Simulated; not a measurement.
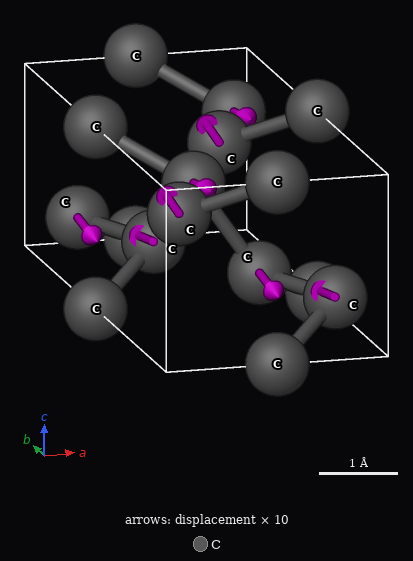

This is a relaxation of crystalline C (a generated structure, set up in C222) (coarse preliminary run). The starting structure is drawn; purple arrows show the displacements (the part carried along by the change of the cell is left out), magnified 10 times.

The picture is a ball-and-stick view of the conventional cell (2 times the calculation's cell), seen slightly off an axis. Lengths and directions refer to the drawn axes.

Computed with an electronic-structure code, DFT PBE, scalar-relativistic, plane waves, PAW.

Input
```yaml
crystal:
  lattice:
    - [1.47838292, -3.34698512, 0.0]
    - [1.47838292, 3.34698512, 0.0]
    - [0.0, 0.0, 2.41203309]
  atoms:
    - { symbol: C, position: [0.5, 0.5, 0.0] }
    - { symbol: C, position: [0.28915799, 0.007119, 0.24056298] }
    - { symbol: C, position: [0.71084201, 0.992881, 0.24056298] }
    - { symbol: C, position: [0.992881, 0.71084201, 0.75943702] }
    - { symbol: C, position: [0.007119, 0.28915799, 0.75943702] }
basis:
  ecutwfc: 420
kpoints:
  mp_grid: { grid: [6, 6, 8] }
hamiltonian:
  xc: pbe
scf:
  occupations: { method: gaussian, width: 0.1 }
  lower_state_search: "off"
output:
  forces: true
  stress: true
  eigenvalues: true
relax:
  adjacent_minimum: "off"
  f_tol: 0.04
  max_steps: 70
  cell: { stress_tol: 0.4 }
```

Launched with:
```bash
dft run input.yaml --threads 1 --pin off --max-ram 2560MiB --backend cpu --events-out ev --progress --plain --runs-dir out
```

**Describe the change and its energy.**

The largest moves relative to the cell, 0.088 Å, are those of C2, C3, C4 and C5. C5 goes along [0 2 1]. Cell: a 2.957 → 3.017 Å (+2.0 %), b 6.694 → 7.181 Å (+7.3 %), c 2.412 → 2.589 Å (+7.3 %). Volume +17.5 %. Near-neighbour distances that change, for instance: C1–C2 1.520 → 1.646 Å, C2–C4 1.528 → 1.634 Å, C2–C4 (another image) 1.454 → 1.517 Å, C2–C3 1.578 → 1.518 Å. Bond angles that change, for instance: C2–C1–C4 103.2° → 96.1°, C2–C1–C5 93.6° → 99.8°, C1–C4–C2 134.9° → 131.6°. The space group stays C222 (No. 21). Over 6 accepted moves (8 points after the start) the energy falls by 370 meV per atom. The largest force component goes from 4.5 to 0.0039 eV/Å. Pressure: 88.97 GPa at the start and 0.21 GPa at the end. The SCF was repeated twice at an unchanged geometry on a basis and grid sized afresh for the cell, which shifted the energy by 11.2 meV per atom at most.

Time and hardware: the PBE cell relaxation behind this (5 atoms in its input) needed 18 s of wall time on one thread of Intel Xeon Platinum 8488C (Sapphire Rapids), with a peak memory of 0.39 GiB. The host was shared, and the program was a development build.
